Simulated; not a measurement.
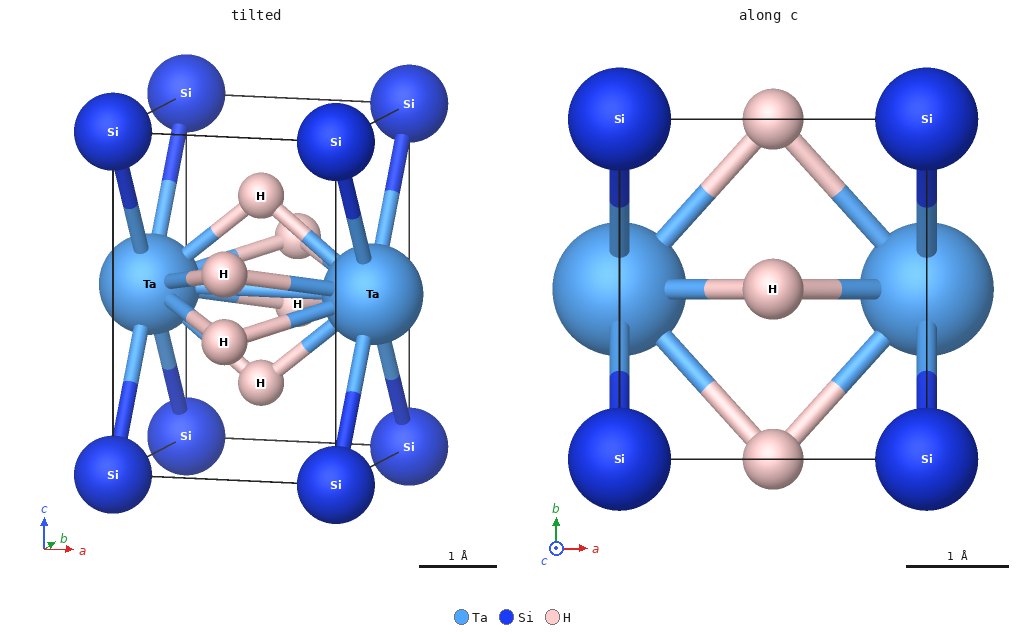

Drawn in the ball-and-stick manner and seen slightly off an axis and along the c axis. The box is the conventional unit cell; atoms on or close to its faces, edges and corners are drawn wherever they repeat. Cell: a = 3.03 Å, b = 3.36 Å, c = 4.53 Å, α = 90.00°, β = 90.00°, γ = 90.00°.

It derives from a structure type filled with these elements by a generator (whether the compound takes this form wasn't checked). Earlier steps of the study may have refined or changed the cell and positions. It was the input of a calculation with the program.

Notes on the structure:

Answer. It has the composition TaSiH₄. The symmetry is that of Pmmm (No. 47), on a primitive orthorhombic lattice. The cell comprises 1 formula unit: 1 Ta, 1 Si, 4 H. Ta is linked to twelve H, four Si and two Ta (about 2.0 to 2.3 Å to H, 2.8 Å to Si, 3.0 Å to Ta). The Si atoms are each bonded to four Ta at about 2.8 Å. H takes two kinds of site: 2s with four Ta at about 2.3 Å; 2t with two Ta in a bent arrangement at about 2.0 Å. Some metal-metal contacts may not be counted. The bonds build a three-dimensional framework.

Setup: DFT PBE, scalar-relativistic, plane waves, PAW; E_cut = 420 eV, a 12×12×8 sampling of the Brillouin zone, Gaussian smearing of 0.1 eV, no spin polarisation.

Metal or not?

Answer. No gap: in this calculation bands cross the Fermi level.

How charged are the atoms, by the Bader scheme?

Answer. Ta +1.29 e; Si -0.25 e; H -0.42 to -0.11 e.

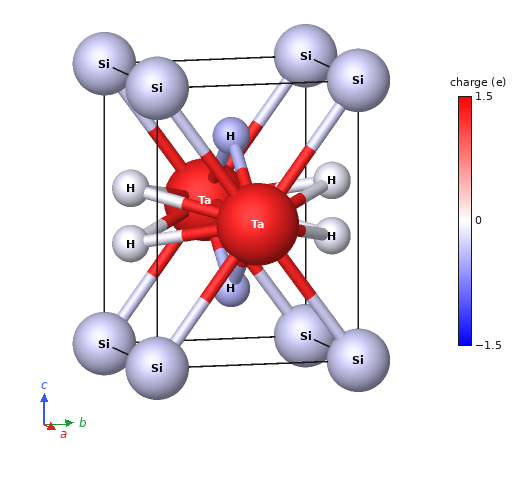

The atoms coloured by those charges. The run's cell of 6 atoms is drawn.

Is this the optimised geometry for these settings?

Answer. Yes. All forces vanish to within 0.01 eV/Å. The pressure is 0.0 GPa, close to zero.
